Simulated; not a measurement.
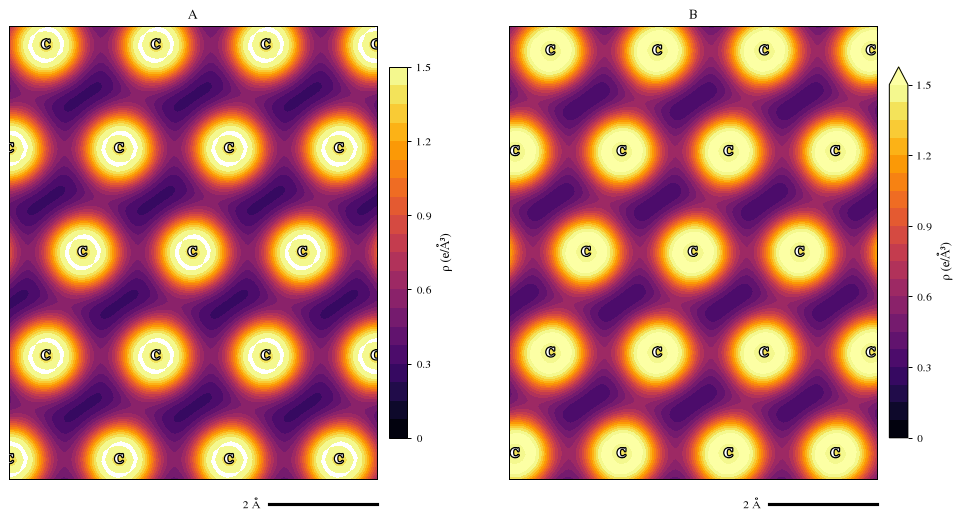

C. The valence charge density (pseudo) of two cells that differ in size, on the (11̄0) plane of each (indices in the axes of the calculation cell), at one length scale and on one colour scale; one has 6.0 and the other 6.5 Å³ an atom.

These are results of an electronic-structure code, DFT, r2SCAN, plane waves (500 eV) with PAW, scalar-relativistic, not measurements.

In a PAW calculation such maps are meaningful between the atoms, not at the nuclei.

**Which is the denser cell? Describe the effect of the change.**

Panel B is the smaller cell, by 8 % in volume. From the larger cell to the smaller, the shortest C–C contact goes from 2.04 to 1.98 Å, and the density at its midpoint from 0.54 to 0.61 e/Å³; the pressure goes from 8 to 30 GPa.

Of two timed runs behind this (r2SCAN equation of state), the shorter needed 3.4 s of wall time and the longer 5.8 s, on one thread of Intel Xeon Platinum 8259CL (Skylake/Cascade Lake). The hosts were shared with other jobs. The program was a development build.
